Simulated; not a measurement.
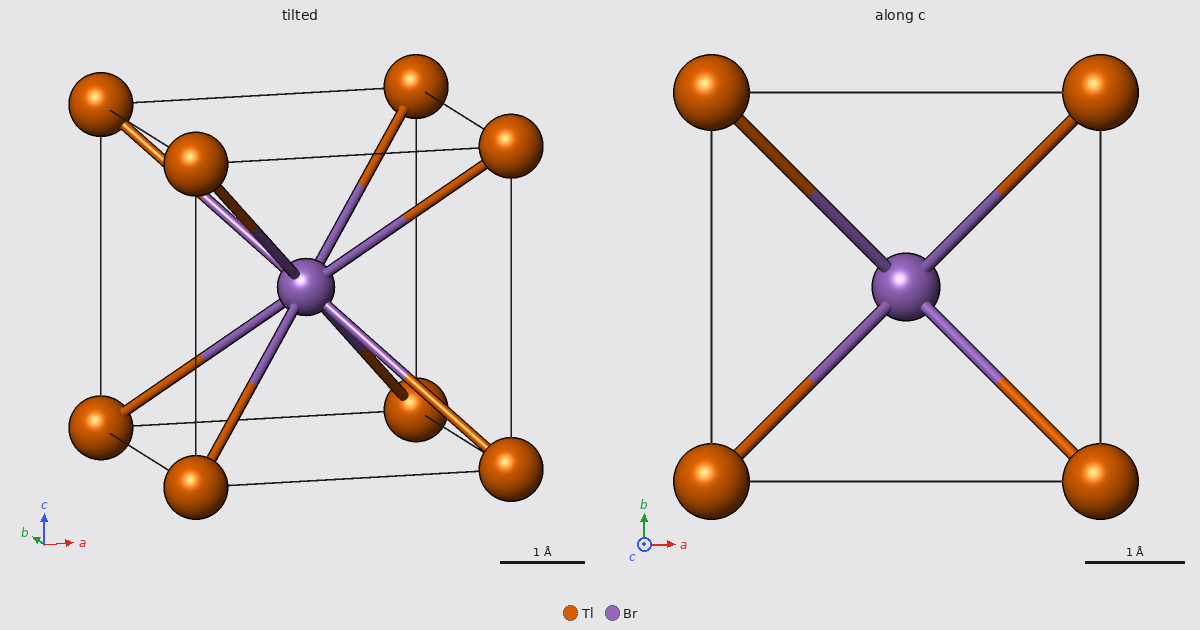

The image is a ball-and-stick drawing of a crystal, viewed slightly off an axis and along the c axis. The wireframe shows the conventional unit cell.

TlBr, caesium chloride (CsCl, B2) type, space group Pm-3m (No. 221), a = 3.961 Å, b = 3.961 Å, c = 3.961 Å, α = 90.00°, β = 90.00°, γ = 90.00°. The structure was taken from a structure type filled with these elements by a generator (whether the compound takes this form wasn't checked). The cell was then strained or its atoms displaced on purpose. It went into a calculation with the program.

This one geometry was computed with an electronic-structure code (DFT, plane waves, PAW) at three levels of theory: HSE06, r2SCAN and PBE. It was relaxed with r2SCAN and then strained.

> How does the band gap change with the level of theory?

PBE: a gap of 1.82 eV, direct; r2SCAN: a gap of 2.26 eV, direct; HSE06: a gap of 2.50 eV, direct.

> Collect the results in a table.

| level | cutoff (eV) | k-mesh of the run's cell | gap (eV) | pressure (GPa) |
| --- | --- | --- | --- | --- |
| HSE06 | 420 | 4×4×4 | 2.50 | 1.4 |
| r2SCAN | 500 | 6×6×6 | 2.26 | 0.7 |
| PBE | 420 | 6×6×6 | 1.82 | 1.6 |

Gaps are taken on the k-mesh or band path of each run.

Wall-clock times with 2 atoms in the input: PBE single point, 3.2 s; r2SCAN single point, 5 s; HSE06 single point, 63 s. They ran on 4 threads (processor not recorded). Launch command: `dft run input.yaml --threads 4 --pin off --max-ram 3686MiB --backend cpu --events-out ev --progress --plain --runs-dir out`. The times give a sense of scale, and aren't a controlled comparison. The program was a development build.
